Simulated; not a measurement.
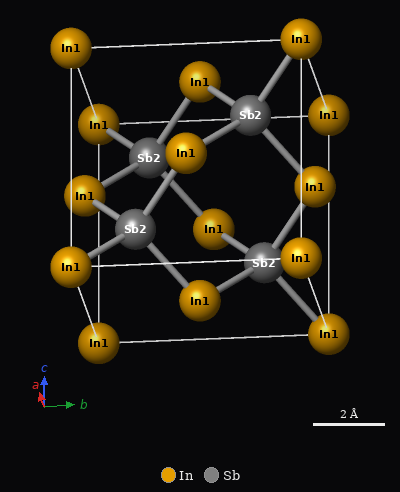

The input geometry of run 1 (ball-and-stick view of the cell 4 times as large as that of the calculation, set on its symmetry axes, seen at an oblique angle; atoms are numbered from 1 in the order of the input).

# Two runs on InSb

System: InSb (F-43m, 2 atoms in the cell).
Method of run 1: DFT, PBE, plane waves, PAW, no spin polarisation.

The structure was built on a prototype by a generator. The geometry comes from this level: r2SCAN. Text and figures count atoms from 1; the logs count them from 0 in places.

Input file, run 1:
```yaml
crystal:
  lattice:
    - [0.0, 3.2795130186, 3.2795130186]
    - [3.2795130186, 0.0, 3.2795130186]
    - [3.2795130186, 3.2795130186, 0.0]
  atoms:
    - { symbol: In, position: [0.0, 0.0, 0.0] }
    - { symbol: Sb, position: [0.25, 0.25, 0.25] }
kpoints:
  mp_grid: { grid: [6, 6, 6] }
  band_path:
    path:
      - [0.0, 0.0, 0.0]
      - [-0.5, -0.5, 0.0]
      - [-0.375, -0.375, 0.25]
      - [-0.375, 0.0, 0.375]
      - [0.0, 0.0, 0.5]
      - [-0.5, -0.25, 0.25]
    npoints: 1
hamiltonian:
  xc: pbe
scf:
  occupations: { method: fermi_dirac, width: 0.02 }
  n_extra_bands: 4
output:
  forces: true
  stress: true
  eigenvalues: true
```

Launched with:
```bash
dft run input.yaml --threads 2 --pin off --max-ram 3686MiB --backend cpu --events-out ev --progress --plain --runs-dir out
```

Hardware: 2 threads of Arm Neoverse V1, 24 GiB of memory available, shared host.

Output, shortened to warnings, some set-up lines, iterations and results (run 1):
```
Basis set: ecut = 420 eV, 1411 PW (Γ), exchange–correlation on 64×64×64 points (8 copies of the dense FFT grid, shifted against one another)
Symmetry: 24 space group operations
k-points: 16 of 216 (time reversal used)
Initial density: superposition of atomic densities (neutral atoms: chi_scale 0, normalization atom), corrected by the library's trained network
[...]
SCF iter   1: F=—  HF=-12082.558480 eV  |F-HF|=—  |Δ(HF+E_count)|=         —  Δρ=1.57e-3  dr2=4.18e-3  ethr=1.77e-3  ⟨swp⟩=6.2  Hψ=1533  notcnv=0
SCF iter   2: F=—  HF=-12082.555988 eV  |F-HF|=—  |Δ(HF+E_count)|=   2.49e-3  Δρ=7.72e-4  dr2=4.73e-4  ethr=1.49e-5  ⟨swp⟩=2.8  Hψ=641  notcnv=0
SCF iter   3: F=—  HF=-12082.556021 eV  |F-HF|=—  |Δ(HF+E_count)|=   3.31e-5  Δρ=2.18e-4  dr2=4.89e-5  ethr=1.69e-6  ⟨swp⟩=2.0  Hψ=478  notcnv=0
SCF iter   4: F=—  HF=-12082.556100 eV  |F-HF|=—  |Δ(HF+E_count)|=   7.86e-5  Δρ=1.02e-4  dr2=1.22e-5  ethr=1.75e-7  ⟨swp⟩=2.0  Hψ=361  notcnv=0
SCF iter   5: F=—  HF=-12082.556122 eV  |F-HF|=—  |Δ(HF+E_count)|=   2.25e-5  Δρ=2.06e-5  dr2=4.27e-7  ethr=4.35e-8  ⟨swp⟩=2.0  Hψ=357  notcnv=0
SCF iter   6: F=-12082.556123 eV  HF=-12082.556123 eV  |F-HF|=1.93e-8  |Δ(HF+E_count)|=   1.02e-6  Δρ=2.61e-6  dr2=6.60e-9  ethr=3.57e-10  ⟨swp⟩=7.1  Hψ=1352  notcnv=0
SCF 1 converged in 6 iterations: F = -12082.556123 eV  dr2 = 6.60e-9
NSCF: frozen V_eff on 6 k-points
SCF converged after 6 iterations
Free energy (F): -12082.556123 eV
Harris-Foulkes:  -12082.556123 eV  (|F-HF|=1.93e-8)
Internal energy: -12082.555770 eV  (E = F + TS)
E sigma→0 (E₀):  -12082.555946 eV
Entropy (-TS):   -0.000354 eV (-0.177 meV/atom)
Fermi energy:    6.943937 eV
--- Per-component energies (eV) ---
  E_band       = -271.088319
  E_kinetic    = 450.068310
  E_local      = -3247.014142  (includes V_loc(G=0)·N_el)
  E_nonlocal   = 729.881746
  E_hartree    = 1395.510230
  E_xc         = -353.403635
  E_vxc        = -195.121116  (∫ρ·V_xc dr)
  E_paw        = -8731.369196  (= ΣΔE_a)
  E_vpaw       = -799.923357  (= ΣTr[D̂ρ^β])
  E_aug_tail   = 0.000024  (compensation charges beyond the density's cutoff)
  E_ewald      = -2326.229108
  E_smearing   = -0.000354  (= −TS)
  E_closure    = -0.000000  (closes the sum)
  Σ components = -12082.556123   (vs F -12082.556123, Δ=0.00e0)
--- Forces (eV/Å), atoms counted from 1 ---
  atom   1  In     0.00000000    -0.00000000    -0.00000000
  atom   2  Sb    -0.00000000     0.00000000    -0.00000000
  max |Σ_I F_I| component: 9.25e-17 eV/Å
--- Stress (GPa, compression-positive) ---
        1.449525       0.000000       0.000000
        0.000000       1.449525       0.000000
       -0.000000       0.000000       1.449525
  P = ⅓ Tr σ = 1.4495 GPa (14.495 kbar)
```

The input of run 2 differs as follows (lines with − go, lines with + come):
```diff
-  mp_grid: { grid: [6, 6, 6] }
+  mp_grid: { grid: [4, 4, 4] }
+basis:
+  ecutwfc: 260
```

What does this change do to the results?

The free energy of run 2 is 716.0 meV per atom higher, the joint effect of these numerical settings. The pressure goes from 1.45 to 2.91 GPa. The SCF takes 7 iterations against 6. The irreducible k-points go from 16 to 8. The plane waves at Γ go from 1411 to 645.

Output, shortened to warnings, some set-up lines, iterations and results (run 2):
```
Warning: basis.ecutwfc = 260 eV is below the records' recommended 420 eV, and the density's cutoff is lower with it unless basis.ecutrho_ratio is high enough to keep the records' density cutoff: compare with a run at a higher cutoff
Basis set: ecut = 260 eV, 645 PW (Γ), exchange–correlation on 50×50×50 points (8 copies of the dense FFT grid, shifted against one another)
Symmetry: 24 space group operations
k-points: 8 of 64 (time reversal used)
Initial density: superposition of atomic densities (neutral atoms: chi_scale 0, normalization atom), corrected by the library's trained network
[...]
SCF iter   1: F=—  HF=-12081.143634 eV  |F-HF|=—  |Δ(HF+E_count)|=         —  Δρ=1.15e-2  dr2=3.59e-2  ethr=1.77e-3  ⟨swp⟩=6.0  Hψ=725  notcnv=0
SCF iter   2: F=—  HF=-12081.123475 eV  |F-HF|=—  |Δ(HF+E_count)|=   2.02e-2  Δρ=3.39e-3  dr2=2.33e-3  ethr=1.28e-4  ⟨swp⟩=2.0  Hψ=352  notcnv=0
SCF iter   3: F=—  HF=-12081.123927 eV  |F-HF|=—  |Δ(HF+E_count)|=   4.52e-4  Δρ=1.13e-3  dr2=2.59e-4  ethr=8.33e-6  ⟨swp⟩=2.6  Hψ=258  notcnv=0
SCF iter   4: F=—  HF=-12081.124157 eV  |F-HF|=—  |Δ(HF+E_count)|=   2.29e-4  Δρ=1.62e-4  dr2=2.36e-5  ethr=9.27e-7  ⟨swp⟩=2.0  Hψ=240  notcnv=0
SCF iter   5: F=—  HF=-12081.124145 eV  |F-HF|=—  |Δ(HF+E_count)|=   1.20e-5  Δρ=5.06e-5  dr2=2.95e-6  ethr=8.43e-8  ⟨swp⟩=2.0  Hψ=217  notcnv=0
SCF iter   6: F=—  HF=-12081.124145 eV  |F-HF|=—  |Δ(HF+E_count)|=   1.17e-7  Δρ=1.89e-5  dr2=3.86e-7  ethr=1.05e-8  ⟨swp⟩=2.2  Hψ=182  notcnv=0
SCF iter   7: F=-12081.124145 eV  HF=-12081.124145 eV  |F-HF|=1.85e-9  |Δ(HF+E_count)|=   4.86e-9  Δρ=2.97e-6  dr2=9.70e-9  ethr=3.57e-10  ⟨swp⟩=5.1  Hψ=603  notcnv=0
SCF 1 converged in 7 iterations: F = -12081.124145 eV  dr2 = 9.70e-9
NSCF: frozen V_eff on 6 k-points
SCF converged after 7 iterations
Free energy (F): -12081.124145 eV
Harris-Foulkes:  -12081.124145 eV  (|F-HF|=1.85e-9)
Internal energy: -12081.122951 eV  (E = F + TS)
E sigma→0 (E₀):  -12081.123548 eV
Entropy (-TS):   -0.001193 eV (-0.597 meV/atom)
Fermi energy:    7.016084 eV
--- Per-component energies (eV) ---
  E_band       = -273.765861
  E_kinetic    = 460.301906
  E_local      = -3244.722308  (includes V_loc(G=0)·N_el)
  E_nonlocal   = 720.573043
  E_hartree    = 1392.788627
  E_xc         = -355.204268
  E_vxc        = -197.221924  (∫ρ·V_xc dr)
  E_paw        = -8728.631080  (= ΣΔE_a)
  E_vpaw       = -798.275176  (= ΣTr[D̂ρ^β])
  E_aug_tail   = 0.000236  (compensation charges beyond the density's cutoff)
  E_ewald      = -2326.229108
  E_smearing   = -0.001193  (= −TS)
  E_closure    = 0.000000  (closes the sum)
  Σ components = -12081.124145   (vs F -12081.124145, Δ=0.00e0)
--- Forces (eV/Å), atoms counted from 1 ---
  atom   1  In     0.00000000     0.00000000    -0.00000000
  atom   2  Sb    -0.00000000     0.00000000     0.00000000
  max |Σ_I F_I| component: 1.30e-16 eV/Å
--- Stress (GPa, compression-positive) ---
        2.907238      -0.000000      -0.000000
       -0.000000       2.907238       0.000000
       -0.000000       0.000000       2.907238
  P = ⅓ Tr σ = 2.9072 GPa (29.072 kbar)
```

The two runs side by side:

| quantity | run 1 | run 2 |
| --- | --- | --- |
| outcome | converged | converged |
| free energy per atom (eV) | −6041.2781 | −6040.5621 |
| energy per atom, smearing taken to zero (eV) | −6041.2780 | −6040.5618 |
| gap on the mesh (eV) | 0.00 | 0.00 |
| pressure (GPa) | 1.45 | 2.91 |
| largest force (eV/Å) | 0.000 | 0.000 |
| SCF iterations | 6 | 7 |
| irreducible k-points | 16 | 8 |
| plane waves at Γ | 1411 | 645 |
| wall time (shared host) | 1.7 s | 0.66 s |

For run 2: Warnings: the cutoff is below the recommended one.
